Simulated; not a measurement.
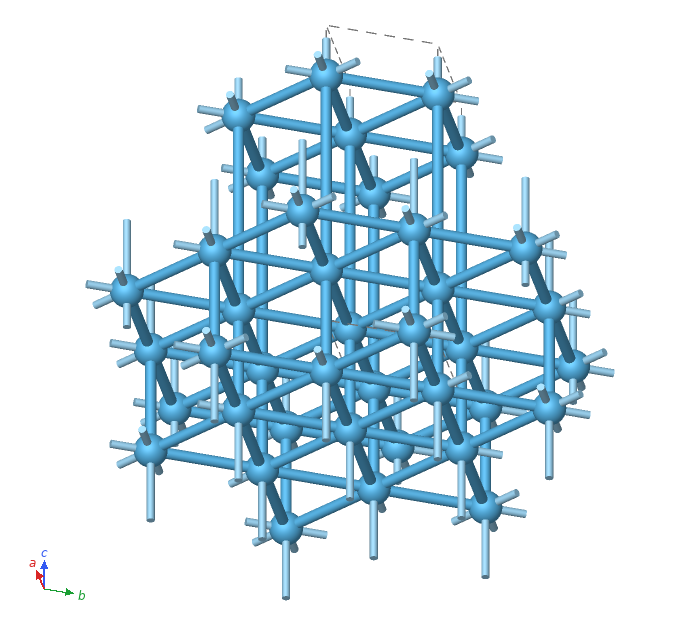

A cut-out of a periodic net derived from a crystal structure. Nodes are coloured by topological kind. Short stubs are edges that leave the cut-out.

> Classify the net: periodicity, connectivity, name.

A uninodal 8-connected, three-periodic net. It is the hex net, known from the primitive hexagonal lattice.

> Give point symbol and coordination sequence.

3⁶·4¹⁸·5³·6, sequence 8, 26, 56, 98, 152.

The net was derived as follows. Tl2Te (space group P6/mmm, No. 191): the end point of a relaxation with DFT PBE, scalar-relativistic, plane waves, PAW; the starting structure was generated, so it need not be a known form of this composition. Bonds are taken as Te–Tl below 3.7 Å and Tl–Tl below 3.8 Å. Simplification: prune 0- and 1-connected atoms, fold 2-connected ones into links. Tl is an 8-connected node. Te becomes part of the edges.

Cost: the PBE cell relaxation behind this (3 atoms in its input) took 83 s of wall time on one thread of Intel Xeon Platinum 8488C (Sapphire Rapids), with a peak memory of 0.64 GiB. The host was shared, and the program was a development build.
